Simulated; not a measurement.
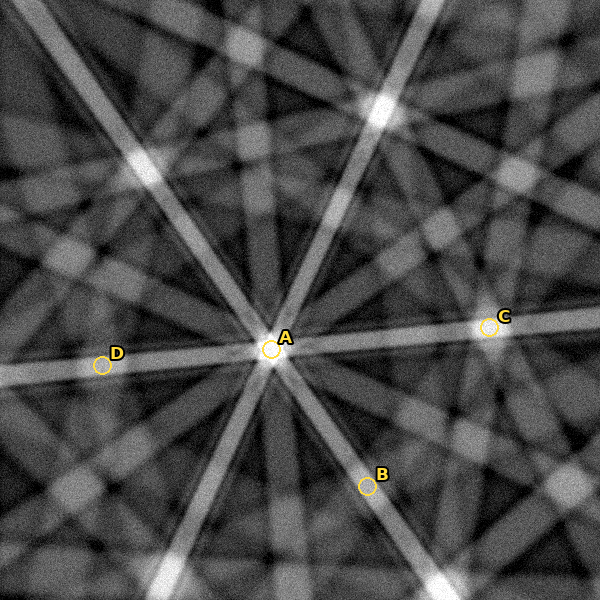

Simulated Kikuchi (electron backscatter) pattern at 15 kV: kinematic bands of width 2θ(Bragg) in gnomonic projection, seen from the camera side; the frame spans ±37° from its centre. Crystal: LuAu, space group Pm-3m (No. 221), a = 3.505 Å. Structure: the end point of a relaxation with DFT, PAW plane waves, r2scan; the starting structure was generated, so it need not be a known form of this composition.

Pole A is [111] and pole B is [331].

Index the poles C and D.

Answer. C is [131], 29.5° from A and 25.9° from B. D is [313], 22.0° from A and 37.9° from B.

Which band joins A and B, and how wide is it?

Answer. It comes from the planes common to both zones. The strongest order is 1 -1 0 with d = 2.479 Å, so the band is 2θ = 2.3° wide (λ = 0.0994 Å). Other orders of the same planes (2 -2 0) lie on the same centre line with other widths.

Timing: the run behind this (2 atoms in its input) took 64 s on 2 threads (processor not recorded). The command was `dft run input.yaml --threads 2 --pin off --max-ram 2560MiB --backend cpu --events-out ev --progress --plain --runs-dir out`. The program was a development build.
